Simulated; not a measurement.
# WSe: what the fields show

Input

```
crystal:
  lattice:
    - [0.0, 2.8388664208, 2.8388664208]
    - [2.8388664208, 0.0, 2.8388664208]
    - [2.8388664208, 2.8388664208, 0.0]
  atoms:
    - { symbol: W, position: [0.0, 0.0, 0.0] }
    - { symbol: Se, position: [0.25, 0.25, 0.25] }
basis:
  ecutwfc: 500
kpoints:
  mp_grid: { grid: [12, 12, 12] }
hamiltonian:
  xc: r2scan
scf:
  occupations: { method: gaussian, width: 0.1 }
  lower_state_search: "off"
output:
  forces: true
  stress: true
  eigenvalues: true
  write_density: true
  write_potential: true
  elf: true
  volumetric_format: npy
```

Command:

```sh
dft run input.yaml --threads 1 --pin off --max-ram 2560MiB --backend cpu --events-out ev --progress --plain --runs-dir out
```

Below, planes, directions and counts refer to the conventional cell (a = 5.68 Å, b = 5.68 Å, c = 5.68 Å, α = 90.00°, β = 90.00°, γ = 90.00°).

Space group F-43m; started from the zinc blende prototype, which need not be the ambient phase; computed pressure about −4 GPa in this cell.

Level of theory: DFT r2SCAN, scalar-relativistic, plane waves, PAW.

In a PAW calculation such maps are meaningful between the atoms, not at the nuclei.

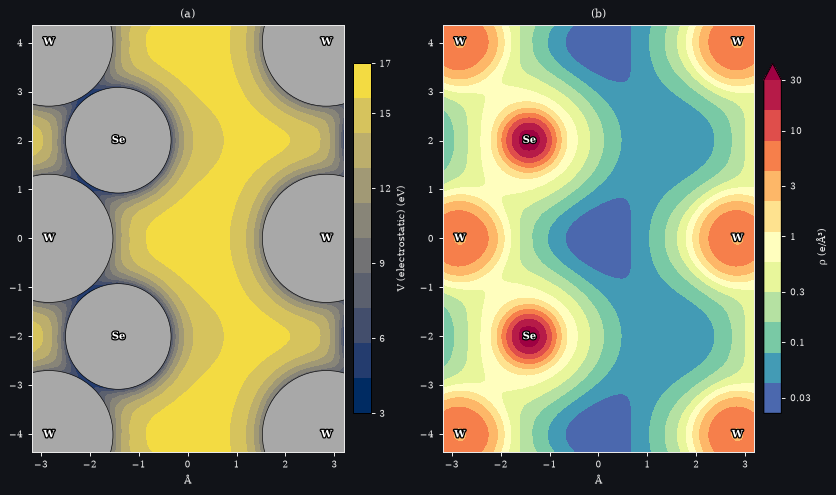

Figure 1. (a) electrostatic potential energy of an electron; (b) valence pseudo-density on the (011) plane of the conventional cell. Grey discs cover the atomic cores in the potential map.

Read the bonding off the picture.

The plane passes through W and Se nuclei.
W–Se (2.46 Å): ρ at the midpoint is about 0.62 e/Å³.
Between the atoms the lowest density in this plane is 0.02 e/Å³.
Outside the cores the potential energy rises away from the atoms and is highest about 2.4 Å from the nearest atoms; its zero is arbitrary.

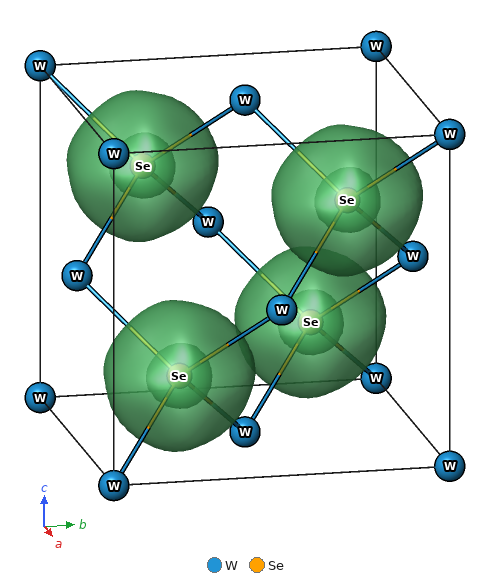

Figure 2. Isosurface of the ELF at 0.6 (green), seen at an oblique angle. Only the valence region is drawn (cores and ρ < 0.01 e/Å³ removed). Sticks mark near contacts.

Describe the localisation domains.

At this value the surface marks out four regions wrapped around Se (the valence shell of each), counted in one cell of 8 atoms. Any copies at cell faces, edges or corners count once. Profiles from the grid: W–Se (2.46 Å): the ELF is about 0.50 at the midpoint.

Does the calculation make it a metal, or give it a gap?

It has no gap at the Fermi level in this calculation; for some compounds with open d or f shells that is a failure of the functional, or of the magnetic order tried, and not a property.

Time and hardware: the r2SCAN single point behind this (2 atoms in its input) took 17 s of wall time on one thread of Arm Neoverse V1, with a peak memory of 0.49 GiB. The host was shared, and the program was a development build.
